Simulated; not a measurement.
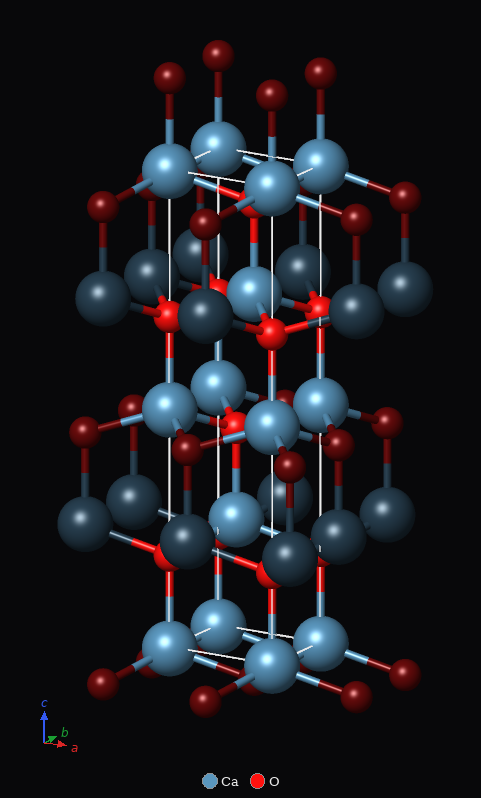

Structure drawing (ball-and-stick), viewed slightly off an axis. The wireframe shows the conventional unit cell. Every bond is drawn to its end, so some atoms lie outside the box, in fainter colours.

CaO, space group P6_3mc (No. 186), a = 3.733 Å, b = 3.733 Å, c = 11.692 Å, α = 90.00°, β = 90.00°, γ = 120.00°. Provenance: a structure type filled with these elements by a generator (whether the compound takes this form wasn't checked). Earlier steps of the study may have refined or changed the cell and positions. A calculation with the program used it as input.

This one geometry was computed with an electronic-structure code (DFT, plane waves, PAW) at four levels of theory: r2SCAN, PBE, PBE0 and HSE06. It was relaxed beforehand with r2SCAN.

Question: How does the band gap change with the level of theory?

Answer: PBE: a gap of 3.41 eV, indirect; r2SCAN: a gap of 3.85 eV, indirect; HSE06: a gap of 4.82 eV, indirect; PBE0: a gap of 5.53 eV, indirect.

Question: Collect the results in a table.

Answer:
| level | cutoff (eV) | k-mesh of the run's cell | gap (eV) | pressure (GPa) |
| --- | --- | --- | --- | --- |
| r2SCAN | 500 | 12×12×2 | 3.85 | 0.0 |
| PBE | 420 | 12×12×2 | 3.41 | 1.4 |
| PBE0 | 420 | 6×6×2 | 5.53 | 0.1 |
| HSE06 | 420 | 6×6×2 | 4.82 | 0.1 |

Gaps are taken on the k-mesh, the band path or extra points of each run.

Wall-clock times with 8 atoms in the input: r2SCAN single point, 15 s on 2 threads; PBE band structure, 15 s on 2 threads; HSE06 single point, 30 s on one NVIDIA H100 GPU, with 2 threads; PBE0 single point, 45 s on one NVIDIA H100 GPU, with 2 threads. They ran on 2 threads of AMD EPYC 7R13 (Zen 3), plus one NVIDIA H100 GPU for 2 of the runs. This isn't a like-for-like benchmark. The hosts were shared, so the times are rough. The program was a development build.
